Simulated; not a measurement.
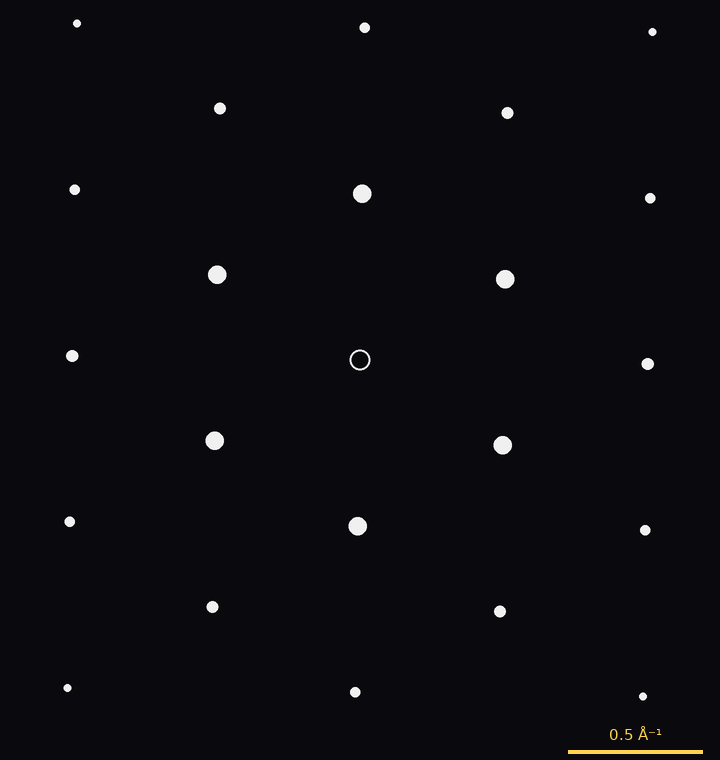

Kinematic zone-axis pattern, calculated for 200 keV electrons with B = 0.8 Å².

Q: Describe the geometry of this pattern.

A: The spots form a hexagonal net with both shortest vectors at d = 1.61 Å, 60.0° apart.

Q: What is the point symmetry of the pattern, intensities included?

A: 6mm. A zero-layer kinematic pattern is always centrosymmetric (Friedel's law). Such a pattern arises along the three- or sixfold axis of a trigonal, hexagonal or cubic crystal.

Q: What was simulated?

A: This cannot be fixed from one zone alone; the pattern is [001] of MoN, space group R-3m (No. 166), a = 3.21 Å, c = 6.83 Å (hexagonal axes). The net vectors are 2 -1 0 and 1 1 0. Structure: the end point of a relaxation with the program, DFT PBE, scalar-relativistic, plane waves, PAW; the starting structure was generated, so it need not be a known form of this composition.

Cost: the PBE cell relaxation behind this (6 atoms in its input) took 64 s of wall time on 2 threads of Intel Xeon 6975P-C (Granite Rapids), with a peak memory of 0.62 GiB. The host was shared, and the program was a development build.
